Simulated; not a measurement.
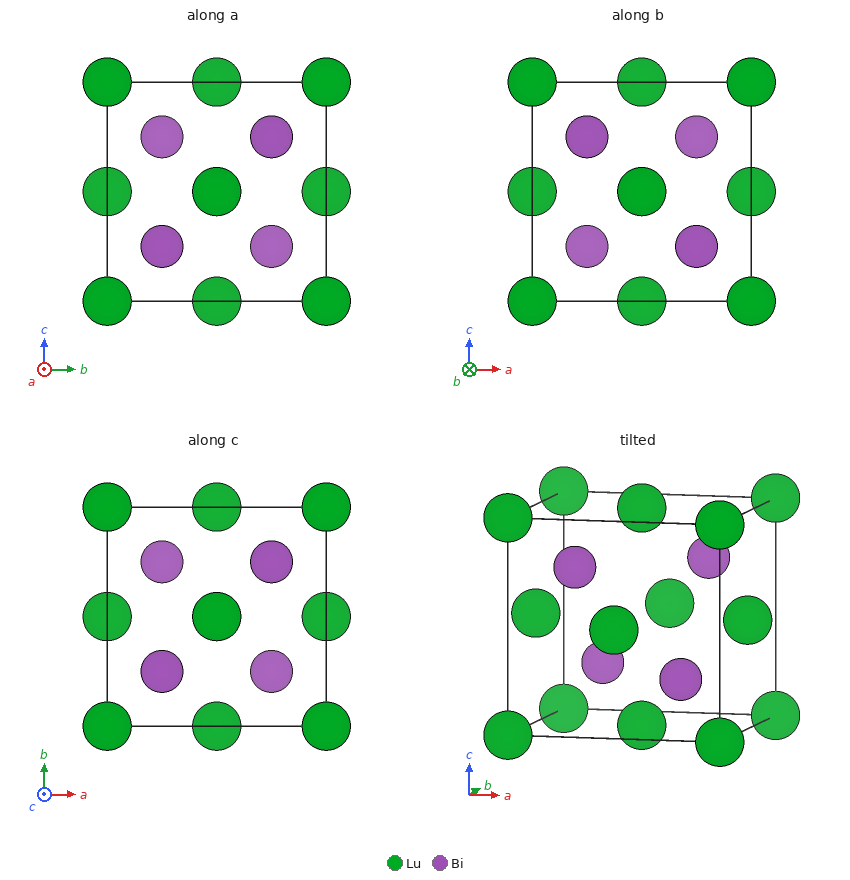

The figure gives a spheres-only picture of the atoms, viewed along the a axis, along the b axis, along the c axis and slightly off an axis. The parallelepiped is the conventional unit cell.

Lattice parameters: a = 6.887 Å, b = 6.887 Å, c = 6.887 Å, α = 90.00°, β = 90.00°, γ = 90.00°.

Set out the cell and atoms as a table of Wyckoff sites.

Space group F-43m (No. 216).
```json
{"atom": "Lu", "site": "4a", "x": "0.0000", "y": "0.0000", "z": "0.0000"}
{"atom": "Bi", "site": "4d", "x": "0.2500", "y": "0.2500", "z": "0.7500"}
```

The structure was taken from a structure type filled with these elements by a generator (whether the compound takes this form wasn't checked). Earlier steps of the study may have refined or changed the cell and positions. A calculation with the program used it as input.

Cost: the r2SCAN+rVV10 single point behind this (2 atoms in its input) needed 7.7 s of wall time on 2 threads of Intel Xeon Platinum 8488C (Sapphire Rapids), with a peak memory of 0.7 GiB. The host was shared with other jobs. The program was a development build.
